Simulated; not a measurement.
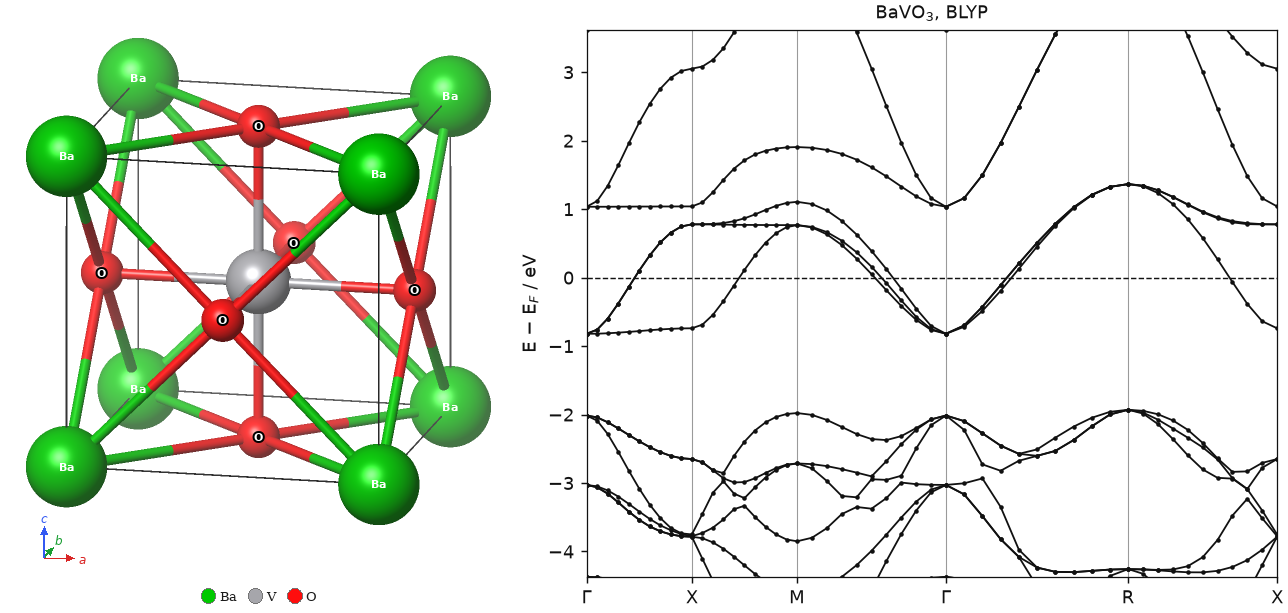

Band structure of BaVO$_{3}$, space group Pm-3m (No. 221), 5 atoms in the cell, a structure borrowed from another compound, beside the structure. Computed with an electronic-structure code: DFT with BLYP, PAW plane waves, no spin polarisation, 9×9×9 k mesh, 420 eV cutoff, Gaussian smearing of 0.14 eV. Energies are counted from the Fermi level.

A metal: 3 bands cross the Fermi level along this path. Bands cross the Fermi level on every line of the path. At Γ the nearest levels lie 0.82 eV below and 1.03 eV above the Fermi level.

The run has no spin polarisation, so a magnetic state may lie lower. The structure was built from a prototype or by substitution, so it need not be a known phase.

The run behind this (5 atoms in its input) took 18 s on 2 threads (processor not recorded). The program was a development build.
